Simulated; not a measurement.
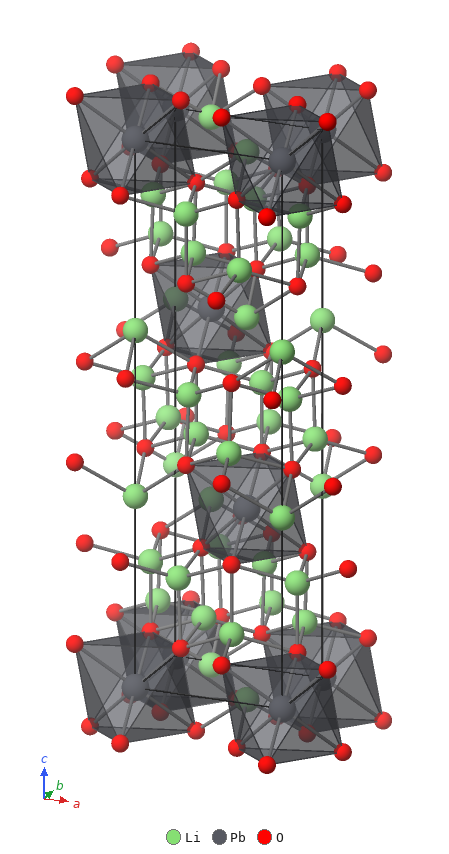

Crystal structure, polyhedral style, seen slightly off an axis. Thin lines show the conventional unit cell, with boundary atoms drawn in all their periodic places. Some neighbours outside the box are added.

Cell constants: a = 5.54 Å, b = 5.54 Å, c = 15.63 Å, α = 90.00°, β = 90.00°, γ = 120.00°.

The composition is Li8PbO6.

> State the lattice type.

Rhombohedral (trigonal R) lattice; the crystal system is trigonal.

> Describe the environment of the O atoms.

Five Li and one Pb (about 1.9 to 2.1 Å to Li, 2.2 Å to Pb).

> What is the coordination of Pb?

Six O in an octahedral arrangement at about 2.2 Å.

> Describe the bonded network.

With all bonds counted the structure is a three-dimensional framework. Leaving out the bonds to Li, what remains is separate PbO6 groups.

> What polyhedra appear, and what do they share?

The polyhedra are PbO6 octahedra; they share no atoms with one another.

Starting structure: a structure as deposited in the Crystallography Open Database. Earlier steps of the study may have refined or changed the cell and positions. The program was used for an electronic-structure calculation on it.

Run time: the run behind this (30 atoms in its input) needed 12 min of wall time on one thread of Arm Neoverse V2, with a peak memory of 1.3 GiB. The command was `dft run input.yaml --threads 1 --pin off --max-ram 3072MiB --backend cpu --events-out ev --progress --plain --runs-dir out`. The host was shared with other jobs. The program was a development build.
